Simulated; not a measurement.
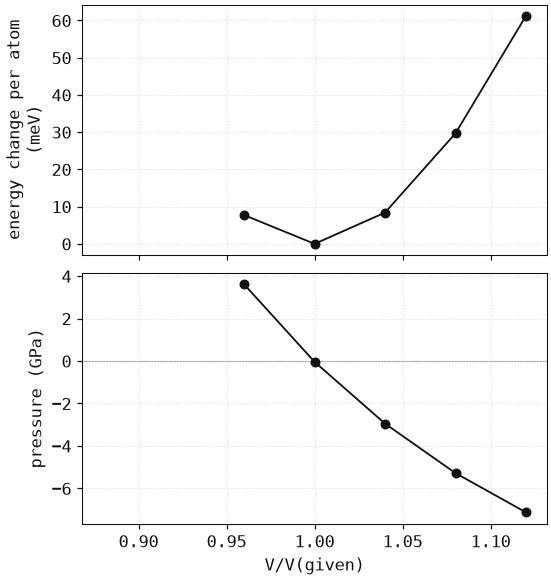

Plotted: energy change per atom and pressure against V/V(given) for Se, space group P6/mmm (No. 191).

Starting cell:
```xyz
3
Lattice="4.6762 0.0000 0.0000 -2.3381 4.0497 0.0000 0.0000 0.0000 3.1333" Properties=species:S:1:pos:R:3 pbc="T T T"
Se    0.0000    0.0000    0.0000
Se    0.0000    2.6998    1.5666
Se    2.3381    1.3499    1.5666
```

Calculation: plane-wave DFT, scalar-relativistic PAW made under PBE with cores redone for the functional, no dispersion; the given relaxed cell is scaled uniformly, energy at zero smearing counts from the unscaled cell, pressure at the given Fermi-Dirac smearing is positive in compression. Level: PBEsol, no spin polarisation.

- wave cutoff: 420 eV
- smearing width: 0.1 eV
- k mesh: 9×9×11

V(given) is 19.78 Å³/atom.

The points at V/V(given) 0.88 and 0.92 are left out of the plot. What values does the calculation give there?

```json
{"V/V(given)": "0.88", "energy change per atom (meV)": "88.88", "pressure (GPa)": "13.89"}
{"V/V(given)": "0.92", "energy change per atom (meV)": "35.64", "pressure (GPa)": "8.17"}
```

Timing: 7 timed runs behind this (PBEsol equation of state; inputs of 3 atoms) needed 2.9 to 6.2 s of wall time each (median 3.5 s), on 2 threads (processor not recorded). The program was a development build.
